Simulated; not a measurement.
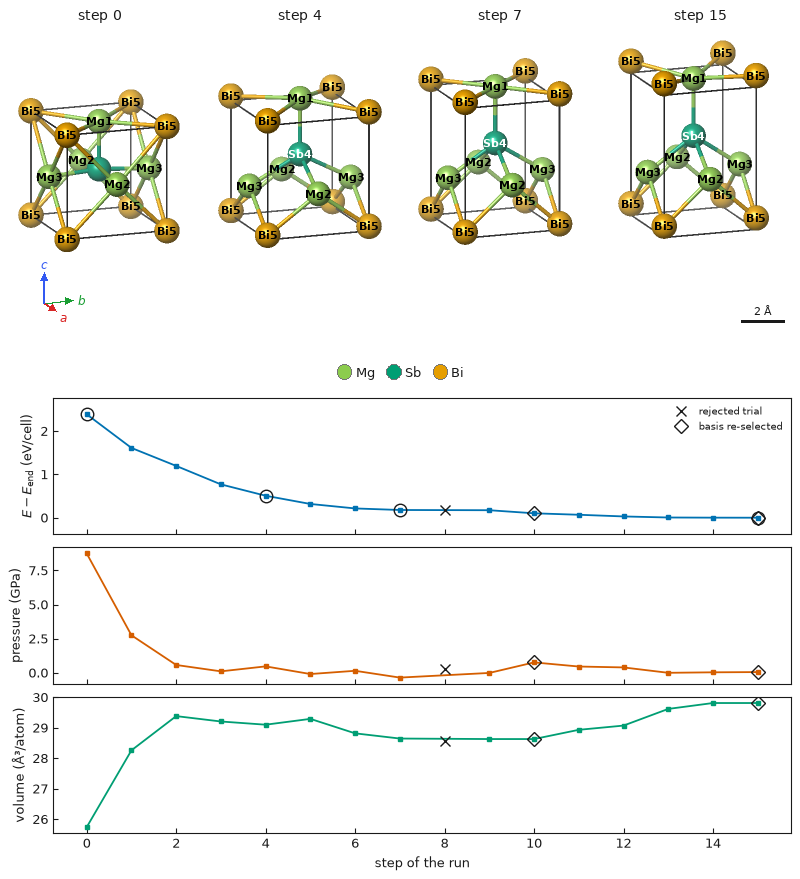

Frames of a relaxation of a crystal of Mg3BiSb (built on the tetragonal perovskite type) (coarse preliminary run), marked on the history of the run. Style: ball-and-stick. Shown: the cell of the calculation, slightly off an axis.

Case: tetragonal perovskite type (P4mm, No. 99).

Method: DFT PBE, scalar-relativistic, plane waves, PAW.

The input:
```yaml
crystal:
  lattice:
    - [5.0279198063, 0.0, 0.0]
    - [0.0, 5.0279198063, 0.0]
    - [0.0, 0.0, 5.0909263202]
  atoms:
    - { symbol: Mg, position: [0.5, 0.5, 0.975] }
    - { symbol: Mg, position: [0.0, 0.5, 0.485] }
    - { symbol: Mg, position: [0.5, 0.0, 0.485] }
    - { symbol: Sb, position: [0.5, 0.5, 0.515] }
    - { symbol: Bi, position: [0.0, 0.0, 0.0] }
basis:
  ecutwfc: 420
kpoints:
  mp_grid: { grid: [4, 4, 4] }
hamiltonian:
  xc: pbe
scf:
  occupations: { method: gaussian, width: 0.1 }
  lower_state_search: "off"
output:
  forces: true
  stress: true
  eigenvalues: true
relax:
  adjacent_minimum: "off"
  f_tol: 0.04
  max_steps: 70
  cell: { stress_tol: 0.4 }
```

Run as
```bash
dft run input.yaml --threads 1 --pin off --max-ram 2560MiB --backend cpu --events-out ev --progress --plain --runs-dir out
```

**What happens along the run?**

The energy falls by 2.388 eV per cell of the calculation in 12 accepted moves (15 points after the start). The largest force component goes from 3.4 to 0.036 eV/Å. The pressure goes from 8.75 to 0.05 GPa. The line search rejected the trial step at point 8 of the run, counted from 0. The SCF was repeated twice at an unchanged geometry on a basis and grid sized afresh for the cell, which shifted the energy by 70.9 meV per cell of the calculation at most. The largest moves relative to the cell, 0.73 Å, are those of Mg2 and Mg3. Mg2 goes along −c. By element the largest moves are Mg 0.73 Å, Sb 0.65 Å, Bi 0.56 Å. The drawn cell changes as follows: a = b 5.028 → 4.630 Å (−7.9 %), c 5.091 → 6.953 Å (+36.6 %); the volume changes by +15.8 %. Some distances before and after: Mg2–Bi5 3.632 → 5.389 Å, Mg1–Sb4 2.749 → 4.163 Å, Mg1–Sb4 (another image) 2.342 → 2.790 Å, Mg2–Bi5 (another image) 3.524 → 3.116 Å. Near contacts open, among them: Mg1–Sb4 (2.75 → 4.16 Å). Among the angles between lasting bonds that change: Sb4–Mg2–Sb4 173.0° → 111.2°, Mg2–Sb4–Mg2 173.0° → 111.2°, Mg1–Sb4–Mg2 93.5° → 124.4°. The space group stays P4mm (No. 99). Cost: 120 s on 1 thread of Arm Neoverse V2, on a shared host, peak memory 0.4 GiB. Energy changes below include the shifts from bases selected anew. From step 0 to 4: Mg atoms move most (0.68 Å), volume +13.1 %, energy −1.881 eV per cell of the calculation. From step 4 to 7: Mg1 moves most (0.27 Å), volume −1.6 %, energy −0.329 eV per cell of the calculation. From step 7 to 15: Mg1 moves most (0.27 Å), volume +4.1 %, energy −0.178 eV per cell of the calculation.

```
step  E − E(0), meV/atom  largest force component, eV/Å  pressure, GPa  volume, Å³/atom                      note
   0                0.00                         3.4380           8.75           25.740                          
   1             -155.31                         0.6694           2.75           28.259                          
   2             -238.36                         1.1967           0.57           29.383                          
   3             -323.66                         1.0900           0.10           29.206                          
   4             -376.10                         0.6060           0.47           29.101                          
   5             -414.15                         0.3814          -0.09           29.292                          
   6             -434.74                         0.3794           0.15           28.817                          
   7             -441.93                         0.1329          -0.35           28.646                          
   8             -441.92                         0.1704           0.24           28.560                  rejected
   9             -442.99                         0.0065          -0.01           28.630                          
  10             -457.18                         0.0061           0.76           28.630  same geometry, new basis
  11             -463.95                         0.0195           0.46           28.933                          
  12             -471.70                         0.0481           0.39           29.071                          
  13             -476.60                         0.1171           0.00           29.618                          
  14             -477.33                         0.0364           0.03           29.812                          
  15             -477.60                         0.0362           0.05           29.812  same geometry, new basis
```
